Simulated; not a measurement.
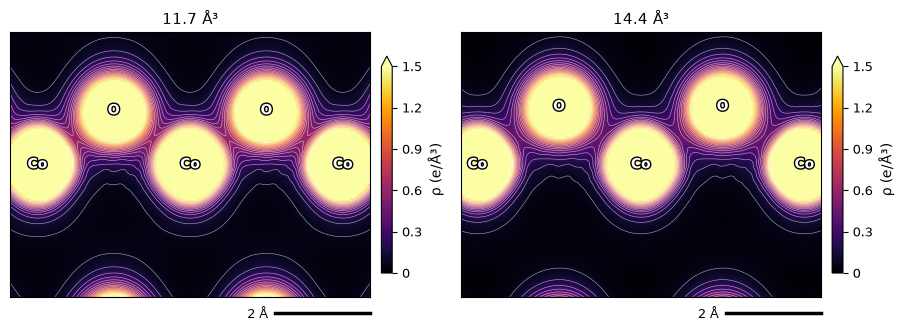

CoO. The valence pseudo-density of cells scaled evenly to different volumes (given per atom above each panel), on the (11̄0) plane of each (indices in the axes of the cell below), at one length scale and on one colour scale.

Started from the zinc blende prototype, which need not be the ambient phase; Hubbard U of 3.32 eV on Co d only; spin-polarised.

Computed with an electronic-structure code, DFT r2SCAN+U, scalar-relativistic, plane waves, PAW.

The largest cell:

```
Co O
1.0
     0.00000    2.43240    2.43240
     2.43240    0.00000    2.43240
     2.43240    2.43240    0.00000
Co O
1 1
Direct
  0.00000 0.00000 0.00000
  0.25000 0.25000 0.25000
```

| volume (Å³/atom) | Co–O contact in the plane (Å) | ρ at its midpoint (e/Å³) | pressure (GPa) | gap on the mesh (eV) | largest moment (μB) | 
| --- | --- | --- | --- | --- | --- |
| 11.71 | 1.967 | 0.608 | 6.5 | 0.90 | 2.52 | 
| 12.20 | 1.993 | ? | ? | ? | ? | 
| 14.39 | 2.107 | 0.445 | −16.8 | 0.90 | 2.62 | 

**Estimate the missing row, and compare with the calculation.**

Over the known rows ln ρ falls by 2.23 per Å of Co–O distance (the line through the two), which gives 0.574 e/Å³ at 1.993 Å; the calculation gives 0.570 e/Å³. For the pressure, a straight line in volume between the neighbouring rows gives 2.2 GPa; the calculation gives 0.0, lower because pressure rises ever faster on compression. For the gap on the mesh, a straight line in volume between the neighbouring rows gives 0.90 eV; the calculation gives 0.92. For the largest moment, a straight line in volume between the neighbouring rows gives 2.54 μB; the calculation gives 2.54.

Timing: 3 timed runs behind this (r2SCAN+U single point; inputs of 2 atoms) took 26 to 31 s of wall time each, on one thread of Intel Xeon 6975P-C (Granite Rapids). Launch command: `dft run input.yaml --threads 1 --pin off --max-ram 2560MiB --backend cpu --events-out ev --progress --plain --runs-dir out`. The hosts were shared, and the program was a development build.
